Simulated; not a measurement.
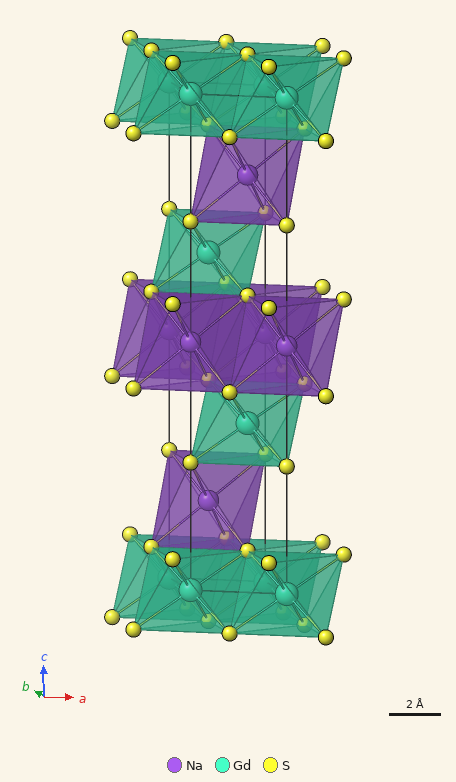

Figure 1. The structure (polyhedral view of the cell 3 times as large as that of the calculation, set on its symmetry axes, seen slightly off an axis; polyhedra are completed across the faces of the cell). An atom can appear more than once, as a periodic image.

**Single-point calculation of NaGdS$_{2}$**

- system: NaGdS$_{2}$ (4 atoms in the cell)
- method: DFT, PBEsol, plane waves, PAW, spin-polarised

The structure was built on a prototype by a generator; it need not be a known phase.

### Input file
```yaml
crystal:
  lattice:
    - [1.9907378144, 1.1493530131, 6.5712573338]
    - [-1.9907378144, 1.1493530131, 6.5712573338]
    - [0.0, -2.2987060261, 6.5712573338]
  atoms:
    - { symbol: Na, position: [0.5, 0.5, 0.5] }
    - { symbol: Gd, position: [0.0, 0.0, 0.0], spin: 7.57 }
    - { symbol: S, position: [0.2570402532, 0.2570402532, 0.2570402532] }
    - { symbol: S, position: [0.7429597468, 0.7429597468, 0.7429597468] }
basis:
  ecutwfc: 420
  xc_grid: 1
kpoints:
  mp_grid: { grid: [9, 9, 9] }
hamiltonian:
  xc: pbesol
scf:
  occupations: { method: gaussian, width: 0.02 }
  lower_state_search: "off"
  mixing: { preconditioner: kerker }
output:
  forces: true
  eigenvalues: true
  stress: true
magnetization:
  spin_polarized: true
```

Launch command:
```bash
dft run input.yaml --threads 8 --pin off --max-ram 14336MiB --backend cpu --events-out ev --progress --plain --runs-dir out
```

### What the program printed
```
basis.fft_grid_basis auto: the FFT boxes are laid along the combinations [[1, 0, -1], [0, 1, -1], [0, 0, 1]] of the cell's own vectors, 3.981, 3.981 and 6.962 Å long. The dense box has 27×27×48 points. Along the cell's own vectors, as sized, it would have 48×48×48, 3.16 times as many. Of the 12 symmetry operations that the crystal satisfies within crystal.symmetry.tolerance (time reversal apart; of a slab, those that keep its plane) the dense box along the cell's own vectors carries 12, and the one as laid loses 8 of those. basis.fft_grid_basis: typed keeps the cell's own vectors: state it where this run's energies or levels are differenced outside the engine with another run's, or held beside a run that keeps those vectors.
Engine: dft, aarch64-unknown-linux-gnu
Pseudopotentials: kind: paw
Pseudopotential: Na, paw, valence charge 9, recommended cutoff 420 eV (normal), Na.paw
Pseudopotential: Gd, paw, valence charge 18, recommended cutoff 420 eV (normal), Gd.paw
Pseudopotential: S, paw, valence charge 6, recommended cutoff 420 eV (normal), S.paw
Functional definition: PBEsol
  exchange = pbesol_x
  correlation = pbesol_c
Crystal: 4 atoms, lattice volume = 90.213 Å³
Basis set: ecut = 420 eV, 1779 PW (Γ), FFT grids on a1−a3, a2−a3, a3
Bands: 28, of which v1, the nominal top of the filled ones, is band 20 counted from 1 (19 counted from 0)
Symmetry: 12 space group operations
Space group: R-3m (ITA 166), of the structure as read, at distance tolerance 4.5e-5 Å
Magnetic group: BNS 166.97 (UNI 1327), of the structure as read, at distance tolerance 4.5e-5 Å
k-points: 85 of 729
Non-local potential: Na, projectors of the file, l = 0: 3, l = 1: 2, l = 2: 1
Non-local potential: Gd, projectors of the file, l = 0: 3, l = 1: 2, l = 2: 2, l = 3: 3
Non-local potential: S, projectors of the file, l = 0: 2, l = 1: 2, l = 2: 2
PAW form: soft (Blöchl's): semilocal exchange-correlation on the pseudo side does not see the compensation charge
PAW frozen core: Na, regenerated for the run's functional, and the local potential with it (the file was generated under x = pbe(κ = 0.804, μ = 0.2195149727645171), c = pbe(β = 0.06672455060314922))
PAW frozen core: Gd, regenerated for the run's functional, and the local potential with it (the file was generated under x = pbe(κ = 0.804, μ = 0.2195149727645171), c = pbe(β = 0.06672455060314922))
PAW frozen core: S, regenerated for the run's functional, and the local potential with it (the file was generated under x = pbe(κ = 0.804, μ = 0.2195149727645171), c = pbe(β = 0.06672455060314922))
PAW one-centre angular grid: Na, 110 points (default); XC on 64 Gauss nodes
PAW one-centre angular grid: Gd, 590 points (default); XC on 64 Gauss nodes
PAW one-centre angular grid: S, 110 points (default); XC on 64 Gauss nodes
Initial density: superposition of atomic densities (chi_scale 0.1, normalization cell, long waves kept (reshape's long-wave potential 0.01 eV rms))
Starting moments: Σ|m| = 7.57 μB on 1 of 4 sites
Initial wavefunctions: pseudopotential atomic-orbital guess
Functional: x = pbesol(κ = 0.804, μ = 0.12345679012345678), c = pbesol(β = 0.046)
spin=Collinear: Kerker preconditioning applied to the charge; magnetization (m = ρ↑ − ρ↓) channel mixes plain (no charge-response kernel on spin).
SCF iter   1: F=—  HF=-12478.762654 eV  |F-HF|=—  |Δ(HF+E_count)|=         —  Δρ=1.44e-1 (↑1.44e-1 ↓9.78e-2)  dr2=1.04e1  dr2_m=1.13e1  M=6.653 μB ∫|m|=6.655 μB  β_m=0.27  ethr=3.10e-3  ⟨swp⟩=6.0  Hψ=22201  notcnv=0
Mixer restart at iter 1: flushing history
SCF iter   2: F=—  HF=-12479.787620 eV  |F-HF|=—  |Δ(HF+E_count)|=    1.02e0  Δρ=1.36e-1 (↑9.97e-2 ↓1.36e-1)  dr2=1.25e0  dr2_m=1.14e1  M=7.000 μB ∫|m|=7.293 μB  β_m=0.53  ethr=3.10e-3  ⟨swp⟩=3.9  Hψ=11721  notcnv=0  defer=520
Mixer restart at iter 2: flushing history
SCF iter   3: F=—  HF=-12479.139109 eV  |F-HF|=—  |Δ(HF+E_count)|=   6.49e-1  Δρ=7.15e-2 (↑4.94e-2 ↓7.15e-2)  dr2=7.35e-1  dr2_m=2.94e0  M=7.000 μB ∫|m|=7.159 μB  β_m=1.00  ethr=3.10e-3  ⟨swp⟩=2.2  Hψ=9653  notcnv=0  defer=309
SCF iter   4: F=—  HF=-12478.727971 eV  |F-HF|=—  |Δ(HF+E_count)|=   4.11e-1  Δρ=9.17e-3 (↑6.39e-3 ↓9.17e-3)  dr2=2.78e-1  dr2_m=1.30e-2  M=7.000 μB ∫|m|=7.035 μB  β_m=0.30  ethr=1.89e-3  ⟨swp⟩=2.5  Hψ=9236  notcnv=0  defer=309
SCF iter   5: F=—  HF=-12480.031223 eV  |F-HF|=—  |Δ(HF+E_count)|=    1.30e0  Δρ=7.83e-3 (↑5.70e-3 ↓7.83e-3)  dr2=3.72e-2  dr2_m=3.21e-2  M=7.000 μB ∫|m|=7.059 μB  β_m=1.00  ethr=7.12e-4  ⟨swp⟩=2.4  Hψ=9643  notcnv=0  defer=316
SCF iter   6: F=—  HF=-12480.485815 eV  |F-HF|=—  |Δ(HF+E_count)|=   4.55e-1  Δρ=2.01e-3 (↑2.01e-3 ↓1.95e-3)  dr2=1.95e-2  dr2_m=6.20e-5  M=7.000 μB ∫|m|=7.043 μB  β_m=0.30  ethr=9.53e-5  ⟨swp⟩=2.5  Hψ=8344  notcnv=0  defer=318
SCF iter   7: F=—  HF=-12480.801015 eV  |F-HF|=—  |Δ(HF+E_count)|=   3.15e-1  Δρ=8.71e-4 (↑8.56e-4 ↓8.71e-4)  dr2=2.58e-3  dr2_m=1.42e-4  M=7.000 μB ∫|m|=7.043 μB  β_m=1.00  ethr=5.01e-5  ⟨swp⟩=2.6  Hψ=9690  notcnv=0  defer=318
SCF iter   8: F=—  HF=-12480.955179 eV  |F-HF|=—  |Δ(HF+E_count)|=   1.54e-1  Δρ=8.11e-4 (↑8.11e-4 ↓7.04e-4)  dr2=1.95e-3  dr2_m=5.16e-5  M=7.000 μB ∫|m|=7.039 μB  β_m=1.00  ethr=6.63e-6  ⟨swp⟩=2.0  Hψ=8769  notcnv=0  defer=318
SCF iter   9: F=—  HF=-12481.032294 eV  |F-HF|=—  |Δ(HF+E_count)|=   7.71e-2  Δρ=3.43e-4 (↑3.29e-4 ↓3.43e-4)  dr2=7.02e-4  dr2_m=9.85e-6  M=7.000 μB ∫|m|=7.038 μB  β_m=0.30  ethr=5.01e-6  ⟨swp⟩=2.5  Hψ=10081  notcnv=0  defer=320
Mixer restart at iter 9: flushing history
spin-set hold released at iteration 9 (site moments contracting): the magnetisation degrees of freedom join the quasi-Newton model from the next iteration; the mixer history was flushed
SCF iter  10: F=—  HF=-12481.070020 eV  |F-HF|=—  |Δ(HF+E_count)|=   3.77e-2  Δρ=2.85e-4 (↑2.50e-4 ↓2.85e-4)  dr2=3.48e-4  dr2_m=1.62e-5  M=7.000 μB ∫|m|=7.038 μB  β_m=0.65  ethr=1.80e-6  ⟨swp⟩=2.0  Hψ=8066  notcnv=0  defer=320
SCF iter  11: F=—  HF=-12481.108545 eV  |F-HF|=—  |Δ(HF+E_count)|=   3.85e-2  Δρ=3.63e-4 (↑3.63e-4 ↓3.25e-4)  dr2=4.04e-4  dr2_m=1.10e-5  M=7.000 μB ∫|m|=7.043 μB  β_m=0.68  ethr=8.92e-7  ⟨swp⟩=2.5  Hψ=9278  notcnv=0  defer=320
SCF iter  12: F=—  HF=-12481.108508 eV  |F-HF|=—  |Δ(HF+E_count)|=   3.67e-5  Δρ=1.20e-4 (↑6.00e-5 ↓1.20e-4)  dr2=3.05e-5  dr2_m=1.31e-6  M=7.000 μB ∫|m|=7.041 μB  β_m=0.64  ethr=8.92e-7  ⟨swp⟩=2.0  Hψ=8317  notcnv=0  defer=320
SCF iter  13: F=—  HF=-12481.108461 eV  |F-HF|=—  |Δ(HF+E_count)|=   4.72e-5  Δρ=5.03e-5 (↑5.03e-5 ↓4.32e-5)  dr2=1.08e-5  dr2_m=3.37e-7  M=7.000 μB ∫|m|=7.042 μB  β_m=0.75  ethr=7.83e-8  ⟨swp⟩=2.0  Hψ=8425  notcnv=0  defer=320
SCF iter  14: F=—  HF=-12481.108458 eV  |F-HF|=—  |Δ(HF+E_count)|=   2.17e-6  Δρ=2.19e-5 (↑2.11e-5 ↓2.19e-5)  dr2=3.19e-6  dr2_m=8.13e-8  M=7.000 μB ∫|m|=7.042 μB  β_m=0.88  ethr=2.76e-8  ⟨swp⟩=2.0  Hψ=5198  notcnv=0  defer=320
SCF iter  15: F=—  HF=-12481.108458 eV  |F-HF|=—  |Δ(HF+E_count)|=   4.07e-8  Δρ=9.16e-6 (↑8.59e-6 ↓9.16e-6)  dr2=6.81e-7  dr2_m=1.12e-9  M=7.000 μB ∫|m|=7.042 μB  β_m=0.88  ethr=8.17e-9  ⟨swp⟩=2.5  Hψ=7588  notcnv=0  defer=320
SCF iter  16: F=—  HF=-12481.108458 eV  |F-HF|=—  |Δ(HF+E_count)|=   1.11e-7  Δρ=3.58e-6 (↑2.97e-6 ↓3.58e-6)  dr2=1.10e-7  dr2_m=1.24e-9  M=7.000 μB ∫|m|=7.042 μB  β_m=0.91  ethr=1.75e-9  ⟨swp⟩=2.2  Hψ=7016  notcnv=0  defer=320
SCF iter  17: F=-12481.108458 eV  HF=-12481.108458 eV  |F-HF|=9.91e-9  |Δ(HF+E_count)|=   1.95e-8  Δρ=1.42e-6 (↑1.18e-6 ↓1.42e-6)  dr2=1.54e-8  dr2_m=1.11e-10  M=7.000 μB ∫|m|=7.042 μB  ethr=2.56e-10  ⟨swp⟩=10.9  Hψ=18568  notcnv=0
SCF 1 converged in 17 iterations: F = -12481.108458 eV  dr2 = 1.54e-8
  greatest PAW one-centre occupation: 0.999 electrons in one spin orbital (limit 2), on the Na atom at site 0 (counted from 0), in its partial waves of l = 0
```

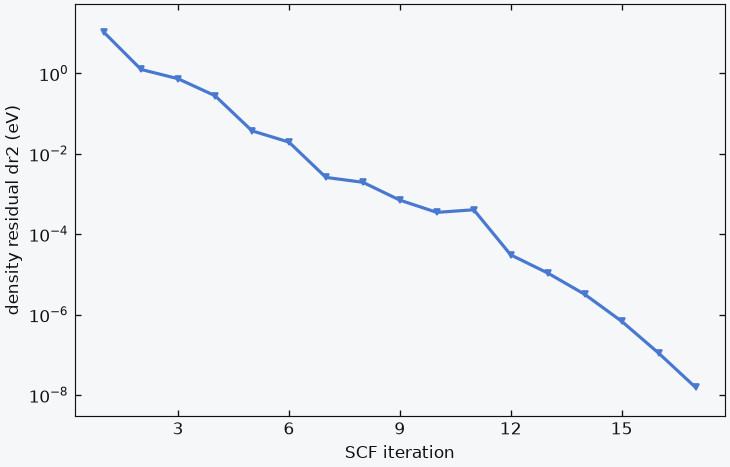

Figure 2. Convergence of the self-consistent field: density residual dr2 against the SCF iteration. The residual falls almost steadily, with no more than small rises.

```
SCF converged after 17 iterations
Magnetization: 7.0000 μB (23.0000 up, 16.0000 down)
Absolute magnetization: 7.0419 μB (∫|ρ↑−ρ↓|, with the PAW one-centre terms)
Spin contamination: 0.0101 ħ² per cell (⟨S²⟩ above its minimum at these occupations)
Per-site moments (μB) at R_I (Å): [(-0.0006043532087611806, 1.1996705100808311), (6.886636538654496, 1.133147241925908), (-0.00420057759932168, 1.133147241925908), (-0.004200577599322132, 1.133147241925908)]
Free energy (F): -12481.108458 eV
Harris-Foulkes:  -12481.108458 eV  (|F-HF|=9.91e-9)
Internal energy: -12481.108458 eV  (E = F + TS)
E sigma→0 (E₀):  -12481.108458 eV
Fermi energy:    7.687359 eV
--- Per-component energies (eV) ---
  E_band       = -262.505614
  E_kinetic    = 740.067993
  E_local      = -3981.122542  (includes V_loc(G=0)·N_el)
  E_nonlocal   = 465.278371
  E_hartree    = 1574.158765
  E_xc         = -464.526487
  E_vxc        = -479.705932  (∫ρ·V_xc dr)
  E_paw        = -7769.196441  (= ΣΔE_a)
  E_vpaw       = -155.338528  (= ΣTr[D̂ρ^β])
  E_aug_tail   = -0.000033  (compensation charges beyond the density's cutoff)
  E_ewald      = -3046.607848
  E_core_change = 0.839763  (= ΣΔE_core)
  E_smearing   = -0.000000  (= −TS)
  E_closure    = -0.000000  (closes the sum)
  Σ components = -12481.108458   (vs F -12481.108458, Δ=0.00e0)
--- Forces (eV/Å), atoms counted from 1 ---
  atom   1  Na    -0.00000000    -0.00000000     0.00000000
  atom   2  Gd    -0.00000000     0.00000000     0.00000000
  atom   3  S     -0.00000000    -0.00000000    -0.00029811
  atom   4  S      0.00000000     0.00000000     0.00029811
  max |Σ_I F_I| component: 5.42e-20 eV/Å
--- Stress (GPa, compression-positive) ---
       -0.005196       0.000000      -0.000000
        0.000000      -0.005196      -0.000000
       -0.000000      -0.000000      -0.007281
  P = ⅓ Tr σ = -0.0059 GPa (-0.059 kbar)
--- Band table (eV; the first three rows and the last of 170) ---
  k-point 0 ↑: bands = ["-43.4165", "-36.9532", "-15.5094", "-15.4988", "-15.4988", "-14.5001", "-14.2968", "-14.2968", "-4.9425", "-3.9163", "3.2075", "3.4426", "3.4426", "3.4632", "3.5267", "3.5591", "3.5591", "3.6079", "4.8259", "4.8259", "6.6939", "6.7924", "6.7924", "9.9164", "9.9164", "10.4622", "10.5834", "12.0466"]
  k-point 1 ↑: bands = ["-43.4165", "-36.9517", "-15.5086", "-15.5010", "-15.4993", "-14.4913", "-14.3343", "-14.3041", "-4.8406", "-3.9492", "3.3191", "3.4362", "3.4502", "3.4753", "3.5285", "3.5576", "3.5923", "3.5973", "4.6931", "4.8851", "6.2207", "6.6143", "6.7017", "9.8427", "10.2090", "10.5750", "11.0949", "11.8205"]
  k-point 2 ↑: bands = ["-43.4163", "-36.9479", "-15.5069", "-15.5062", "-15.5005", "-14.4701", "-14.4259", "-14.3228", "-4.5874", "-4.0180", "3.4207", "3.4403", "3.4697", "3.4971", "3.5339", "3.5547", "3.5622", "3.8445", "4.5234", "4.9895", "5.1920", "6.3011", "6.4894", "9.5909", "10.8358", "10.8799", "11.6423", "12.5511"]
  k-point 84 ↓: bands = ["-43.4168", "-33.9273", "-15.5078", "-15.5013", "-15.4996", "-12.3722", "-12.1428", "-12.0980", "-4.6236", "-4.0344", "4.2739", "4.4429", "5.0860", "5.5981", "5.8997", "6.1604", "8.5838", "8.7020", "8.7021", "8.7994", "8.9219", "8.9639", "9.0031", "10.3926", "10.9381", "11.0778", "11.9124", "13.1534"]
```

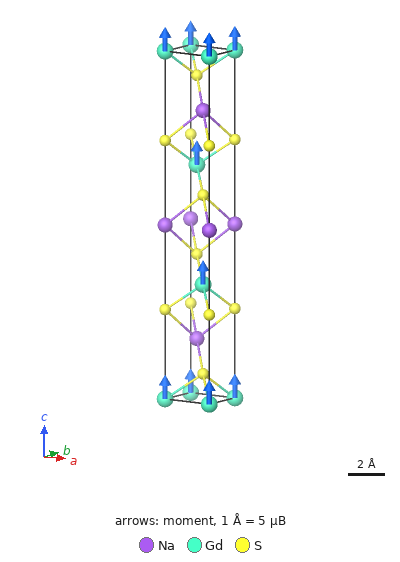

Figure 3. Magnetic moments of the sites as blue arrows (ball-and-stick view of the cell 3 times as large as that of the calculation, set on its symmetry axes, seen at an oblique angle); small moments hardly show. The run is collinear, so the axis drawn is arbitrary. Site moments: Gd2 (6.89 μB). They are counted near the atoms and needn't add up to the moment of the cell. Atoms are counted from 1 in the order of the input.

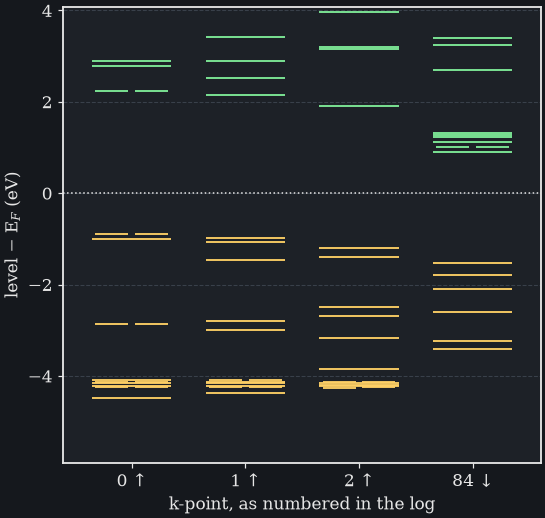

Figure 4. Kohn–Sham levels near the Fermi level (dotted) at the few k-points that the log prints; levels within 0.02 eV of each other stand side by side. Among these points the highest filled and lowest empty levels are 1.79 eV apart, which is the gap on the mesh.

### Summary

```csv
quantity,value
outcome,converged
space group (tolerance 0.01 Å),R-3m (166)
electrons treated,39
free energy,−12481.1085 eV
Fermi energy,7.687 eV
gap on the k-point mesh,1.79 eV
net moment of the cell,7.00 μB
integrated absolute moment,7.04 μB
pressure,−0.01 GPa
largest force (length of the vector),under 0.001 eV/Å
hardware,"8 threads of Arm Neoverse V1, 24 GiB of memory available, shared host"
wall time,5.9 s (CPU time 43 s)
peak memory,0.67 GiB
```

### Remarks

Settings chosen away from the usual ones: scf.mixing.preconditioner set to kerker; basis.xc_grid set to 1. Semilocal DFT without U tends to delocalise the f electrons of such compounds and to underestimate the gap.
